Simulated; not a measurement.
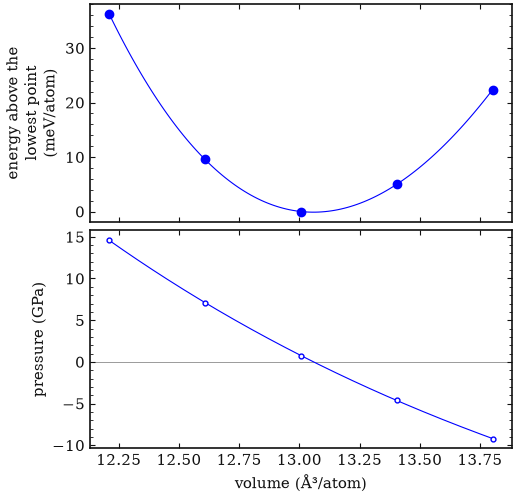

How it was computed, with a development build: equation of state of a cubic crystal from periodic Kohn-Sham density functional theory without spin, third-order Birch-Murnaghan fit to the free energies; pressure of the converged LAPW basis. Level: r2SCAN.

```json
{"setting": "structure type", "value": "fluorite"}
{"setting": "atoms in cell", "value": "3"}
{"setting": "space group number", "value": "225"}
{"setting": "lattice centring", "value": "face-centred primitive"}
{"setting": "k mesh", "value": "11×11×11"}
{"setting": "occupation method", "value": "Fermi–Dirac"}
{"setting": "occupation width", "value": "0.1 eV"}
{"setting": "datasets", "value": "all-electron LAPW"}
{"setting": "density tolerance", "value": "1e-09 eV"}
{"setting": "bands", "value": "33"}
{"setting": "dirac inner shells", "value": "no"}
{"setting": "nucleus", "value": "point"}
{"setting": "search for lower states", "value": "default"}
```

Caption: Energy above the lowest point and pressure against volume for PrO₂, space group Fm-3m (No. 225) (one of a set of cubic test structures, which need not be the stable phase).

A third-order Birch–Murnaghan fit gives V0 = 13.06 Å³/atom, B0 = 187 GPa and B′ = 4.4. The energy above the lowest point is 36.3 meV/atom at volume 12.21 Å³/atom and 22.3 meV/atom at 13.80 Å³/atom; the lowest computed point is at volume 13.01 Å³/atom (0.0 meV/atom), and no other minimum shows. The pressure falls from 14.6 GPa at volume 12.21 Å³/atom to −9.2 GPa at 13.80 Å³/atom, and changes sign near 13.06 Å³/atom.

Note: open f shell treated without spin; open f shell, state may not be the lowest.

Input of one of the runs behind the figure:
```
crystal:
  lattice:
    - [0.0, 2.692035758073, 2.692035758073]
    - [2.692035758073, 0.0, 2.692035758073]
    - [2.692035758073, 2.692035758073, 0.0]
  atoms:
    - { symbol: Pr, position: [0, 0, 0] }
    - { symbol: O, position: [0.25, 0.25, 0.25] }
    - { symbol: O, position: [0.75, 0.75, 0.75] }
kpoints:
  mp_grid: { grid: [11, 11, 11] }
hamiltonian:
  xc: r2scan
  pseudopotentials:
    kind: all_electron
    nuclear_model: point
    lapw: { basis_error: "0.25 meV" }
scf:
  occupations: { method: fermi_dirac, width: 0.1 }
  convergence: { dr2_threshold: "1e-9 eV" }
  max_iter: 300
output:
  forces: true
  stress: true
```

Run as:
```bash
dft run input.yaml --threads 2
```
